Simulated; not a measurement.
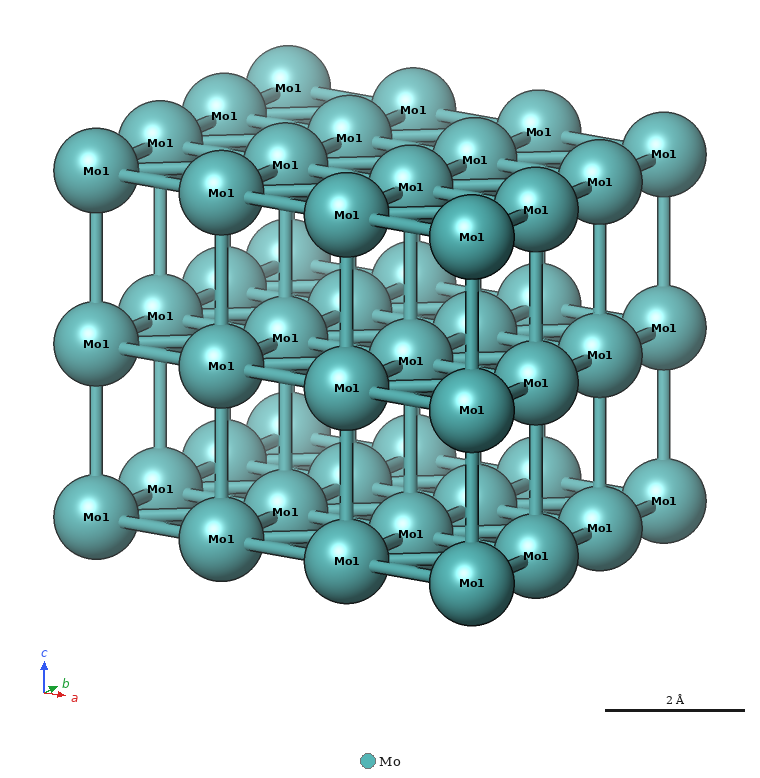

The structure as given in the input (ball-and-stick view of the cell of the calculation, repeated 3 × 3 × 2, seen slightly off an axis; atoms are numbered from 1 in the order of the input).

**What a change does: single-point calculation on Mo**

System: Mo (P6/mmm, 1 atom in the cell).
Method of the first run: DFT, PBE, norm-conserving pseudopotentials, the program's default files, scalar-relativistic, no spin polarisation.

Text and figures count atoms from 1; the logs count them from 0 in places.

**Input file, the first run**
```yaml
crystal:
  lattice:
    - [2.7721062491, 0.0, 0.0]
    - [-1.3860531246, 2.4007144337, 0.0]
    - [0.0, 0.0, 2.5241163024]
  atoms:
    - { symbol: Mo, position: [0.0, 0.0, 0.0] }
kpoints:
  mp_grid: { grid: [18, 18, 16] }
scf:
  occupations: { method: fermi_dirac, width: 0.08 }
hamiltonian:
  xc: pbe
  pseudopotentials: { kind: nc }
output:
  forces: true
  stress: true
  eigenvalues: true
```

Launched with:
```bash
dft run input.yaml --threads 1 --pin off --max-ram 2048MiB --backend cpu --events-out ev --progress --plain --runs-dir out
```

Hardware: 1 thread of Arm Neoverse V1, 24 GiB of memory available, shared host.

**Output, shortened to warnings, some set-up lines, iterations and results (the first run)**
```
Basis set: ecut = 1088.45545 eV, 1387 PW (Γ), exchange–correlation on 60×60×60 points (8 copies of the dense FFT grid, shifted against one another)
Symmetry: 24 space group operations
k-points: 333 of 5184
Initial density: superposition of atomic densities (chi_scale 0.1, normalization cell)
[...]
SCF iter   1: F=—  HF=-1911.409564 eV  |F-HF|=—  |Δ(HF+E_count)|=         —  Δρ=9.15e-2  dr2=1.29e0  ethr=3.10e-3  ⟨swp⟩=5.3  Hψ=25949  notcnv=0
SCF iter   2: F=—  HF=-1911.082354 eV  |F-HF|=—  |Δ(HF+E_count)|=   3.27e-1  Δρ=4.86e-2  dr2=3.50e-1  ethr=3.10e-3  ⟨swp⟩=2.7  Hψ=8569  notcnv=0
SCF iter   3: F=—  HF=-1910.978332 eV  |F-HF|=—  |Δ(HF+E_count)|=   1.04e-1  Δρ=3.69e-3  dr2=1.03e-3  ethr=2.50e-3  ⟨swp⟩=3.1  Hψ=6755  notcnv=0
SCF iter   4: F=—  HF=-1910.978533 eV  |F-HF|=—  |Δ(HF+E_count)|=   2.01e-4  Δρ=5.95e-4  dr2=8.52e-6  ethr=7.36e-6  ⟨swp⟩=2.3  Hψ=7490  notcnv=0
SCF iter   5: F=—  HF=-1910.978541 eV  |F-HF|=—  |Δ(HF+E_count)|=   7.32e-6  Δρ=7.16e-5  dr2=2.19e-7  ethr=6.09e-8  ⟨swp⟩=2.8  Hψ=6316  notcnv=0
SCF iter   6: F=-1910.978540 eV  HF=-1910.978540 eV  |F-HF|=1.95e-9  |Δ(HF+E_count)|=   6.73e-8  Δρ=7.65e-6  dr2=3.70e-9  ethr=7.14e-10  ⟨swp⟩=7.5  Hψ=21310  notcnv=0
SCF 1 converged in 6 iterations: F = -1910.978540 eV  dr2 = 3.70e-9
SCF converged after 6 iterations
Free energy (F): -1910.978540 eV
Harris-Foulkes:  -1910.978540 eV  (|F-HF|=1.95e-9)
Internal energy: -1910.955382 eV  (E = F + TS)
E sigma→0 (E₀):  -1910.966961 eV
Entropy (-TS):   -0.023158 eV (-23.158 meV/atom)
Fermi energy:    19.487135 eV
--- Per-component energies (eV) ---
  E_band       = -72.843907
  E_kinetic    = 608.100079
  E_local      = -1168.277375  (includes V_loc(G=0)·N_el)
  E_nonlocal   = 233.313218
  E_hartree    = 272.552135
  E_xc         = -280.564061
  E_vxc        = -291.084803  (∫ρ·V_xc dr)
  E_ewald      = -1576.079378
  E_smearing   = -0.023158  (= −TS)
  E_closure    = -0.000000  (closes the sum)
  Σ components = -1910.978540   (vs F -1910.978540, Δ=0.00e0)
--- Forces (eV/Å), atoms counted from 1 ---
  atom   1  Mo    -0.00000000    -0.00000000     0.00000000
  max |Σ_I F_I| component: 8.22e-33 eV/Å
--- Stress (GPa, compression-positive) ---
        0.056181      -0.000000       0.000000
        0.000000       0.056181       0.000000
        0.000000       0.000000      -0.007209
  P = ⅓ Tr σ = 0.0351 GPa (0.351 kbar)
```

The second run used a changed input.

**The two runs side by side**

| quantity | the first run | the second run |
| --- | --- | --- |
| outcome | converged | converged |
| free energy per atom (eV) | −1910.9785 | −1909.0203 |
| energy per atom, smearing taken to zero (eV) | −1910.9670 | −1909.0087 |
| pressure (GPa) | 0.04 | 0.13 |
| largest force (eV/Å) | 0.000 | 0.000 |
| SCF iterations | 6 | 6 |
| irreducible k-points | 333 | 333 |
| plane waves at Γ | 1387 | 477 |
| wall time (shared host) | 12 s | 5.2 s |

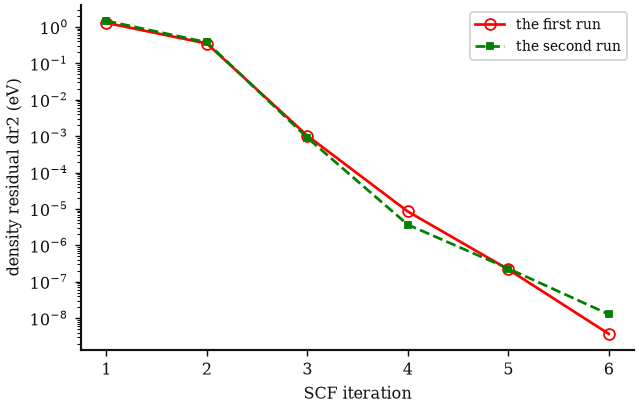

Convergence of the two runs: density residual dr2 against the SCF iteration. The first run takes 6 iterations in all, and the second run takes 6.

What was changed in the input?

The change (lines with − go, lines with + come):
```diff
+basis:
+  ecutwfc: "550 eV"
```

The free energy of the second run is 1958.2 meV per atom higher, which measures how much it depends on this numerical setting. More plane waves can only lower the energy of a fixed Hamiltonian, so the higher cutoff gives the lower value. The number of SCF iterations is the same. The plane waves at Γ go from 1387 to 477. On the same kind of shared host the second run took about 0.42 times as long.

**Output, shortened to warnings, some set-up lines, iterations and results (the second run)**
```
Warning: basis.ecutwfc = 550 eV is below the records' recommended 1088.45545 eV, and the density's cutoff is lower with it unless basis.ecutrho_ratio is high enough to keep the records' density cutoff: compare with a run at a higher cutoff
Basis set: ecut = 550 eV, 477 PW (Γ), exchange–correlation on 48×48×40 points (8 copies of the dense FFT grid, shifted against one another)
Symmetry: 24 space group operations
k-points: 333 of 5184
Initial density: superposition of atomic densities (chi_scale 0.1, normalization cell)
[...]
SCF iter   1: F=—  HF=-1909.509628 eV  |F-HF|=—  |Δ(HF+E_count)|=         —  Δρ=1.02e-1  dr2=1.47e0  ethr=3.10e-3  ⟨swp⟩=4.9  Hψ=22211  notcnv=0
SCF iter   2: F=—  HF=-1909.129765 eV  |F-HF|=—  |Δ(HF+E_count)|=   3.80e-1  Δρ=5.11e-2  dr2=3.78e-1  ethr=3.10e-3  ⟨swp⟩=2.9  Hψ=9174  notcnv=0
SCF iter   3: F=—  HF=-1909.020111 eV  |F-HF|=—  |Δ(HF+E_count)|=   1.10e-1  Δρ=4.08e-3  dr2=9.05e-4  ethr=2.70e-3  ⟨swp⟩=2.8  Hψ=6842  notcnv=0
SCF iter   4: F=—  HF=-1909.020330 eV  |F-HF|=—  |Δ(HF+E_count)|=   2.20e-4  Δρ=2.48e-4  dr2=3.70e-6  ethr=6.47e-6  ⟨swp⟩=2.1  Hψ=6210  notcnv=0
SCF iter   5: F=—  HF=-1909.020335 eV  |F-HF|=—  |Δ(HF+E_count)|=   4.64e-6  Δρ=4.08e-5  dr2=2.31e-7  ethr=7.14e-10  ⟨swp⟩=7.1  Hψ=20905  notcnv=0
SCF iter   6: F=-1909.020335 eV  HF=-1909.020335 eV  |F-HF|=7.65e-9  |Δ(HF+E_count)|=   7.55e-8  Δρ=1.12e-5  dr2=1.28e-8  ethr=7.14e-10  ⟨swp⟩=4.4  Hψ=12348  notcnv=0
SCF 1 converged in 6 iterations: F = -1909.020335 eV  dr2 = 1.28e-8
SCF converged after 6 iterations
Free energy (F): -1909.020335 eV
Harris-Foulkes:  -1909.020335 eV  (|F-HF|=7.65e-9)
Internal energy: -1908.997109 eV  (E = F + TS)
E sigma→0 (E₀):  -1909.008722 eV
Entropy (-TS):   -0.023226 eV (-23.226 meV/atom)
Fermi energy:    19.495563 eV
--- Per-component energies (eV) ---
  E_band       = -72.247934
  E_kinetic    = 604.348856
  E_local      = -1162.831442  (includes V_loc(G=0)·N_el)
  E_nonlocal   = 234.761836
  E_hartree    = 271.133489
  E_xc         = -280.330470
  E_vxc        = -290.793265  (∫ρ·V_xc dr)
  E_ewald      = -1576.079378
  E_smearing   = -0.023226  (= −TS)
  E_closure    = 0.000000  (closes the sum)
  Σ components = -1909.020335   (vs F -1909.020335, Δ=0.00e0)
--- Forces (eV/Å), atoms counted from 1 ---
  atom   1  Mo     0.00000000     0.00000000     0.00000000
  max |Σ_I F_I| component: 0.00e0 eV/Å
--- Stress (GPa, compression-positive) ---
        0.363431      -0.000000       0.000000
        0.000000       0.363431       0.000000
        0.000000       0.000000      -0.334817
  P = ⅓ Tr σ = 0.1307 GPa (1.307 kbar)
```

For the second run: Warnings: the cutoff is below the recommended one.
